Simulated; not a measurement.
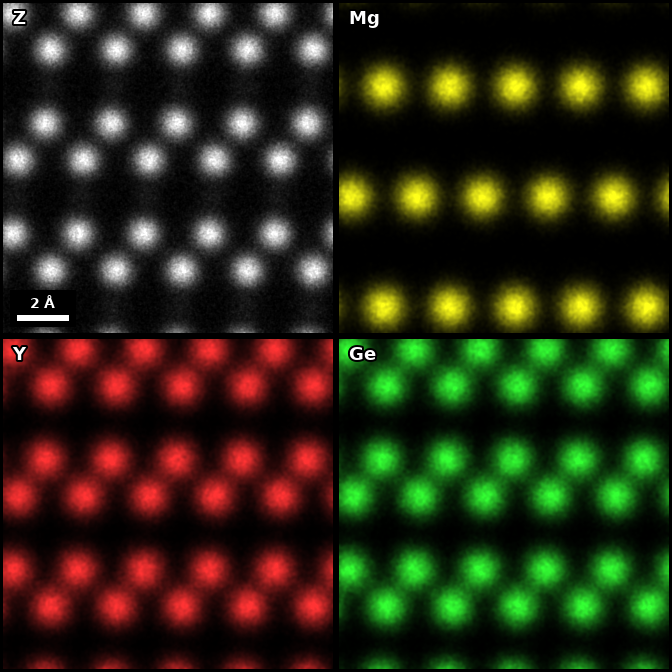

A crystal along [201]. Panel Z: Simulation: incoherent imaging, intensity Z^1.8 per atom, probe width 0.91 Å, thin sample. The probe carries 15 % of its weight in a tail 2.5 times as wide. Shot noise was added. The other panels are simulated element maps (the number of atoms of one element along the beam, blurred by 1.2 Å, with counting noise; each on its own scale, no channelling).

Q: Which columns does each element occupy?

A: The projected cell (2.54 × 4.47 Å, 107°) holds 3 columns: 2 of Y + Ge and 1 of Mg. Columns shared by several elements: Y + Ge. The brightest columns of the Z-contrast image hold Y + Ge.

The crystal is Y2MgGe2 (P-3m1, No. 164). Structure used: coordinates from a relaxation with DFT PBE, scalar-relativistic, plane waves, PAW; the starting structure was generated, so it need not be a known form of this composition.

The PBE cell relaxation behind this (5 atoms in its input) took 97 s of wall time on one thread of Arm Neoverse V1, with a peak memory of 0.62 GiB. The host was shared, so the time is rough. The program was a development build.
